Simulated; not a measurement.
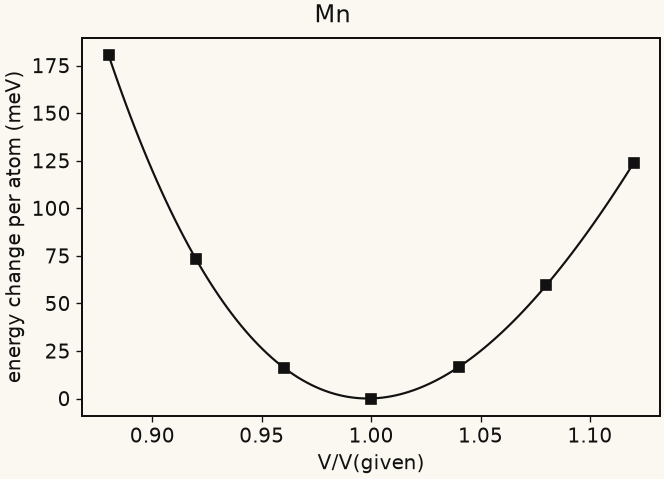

The plot gives the computed energy change per atom against V/V(given) for Mn, space group P6/mmm (No. 191).

Cell as given: a = 3.818 Å, b = 3.818 Å, c = 2.402 Å, α = 90.00°, β = 90.00°, γ = 120.00°; 3 atoms.

How it was computed, with an electronic-structure code: plane-wave DFT, scalar-relativistic PAW made under PBE with cores redone for the functional, no dispersion; the given relaxed cell is scaled uniformly, energy at zero smearing counts from the unscaled cell, pressure at the given Fermi-Dirac smearing is positive in compression. Level: LDA, no spin polarisation.

wave cutoff 420 eV; smearing width 0.1 eV; k mesh 11×11×15.

V(given) is 10.11 Å³/atom.

Give the fitted equation-of-state parameters.

A third-order Birch–Murnaghan fit gives V0 = 10.10 Å³/atom, B0 = 325 GPa and B′ = 4.3.

Caveats: held non-magnetic: a magnetic state may lie lower.

The computed values:

```
V/V(given)  energy change per atom (meV)
      0.88                           180
      0.92                            73
      0.96                            16
      1.00                             0
      1.04                            17
      1.08                            59
      1.12                           124
```

Cost: 7 timed runs behind this (inputs of 3 atoms) took 2.4 to 5 s of wall time each (median 3.1 s), on 2 threads of Intel Xeon Platinum 8259CL (Skylake/Cascade Lake). Launch command: `dft run input.yaml --threads 2 --pin off --max-ram 5120MiB --backend cpu --events-out ev --progress --plain --runs-dir out`. The hosts were shared, so the times are rough. The program was a development build.
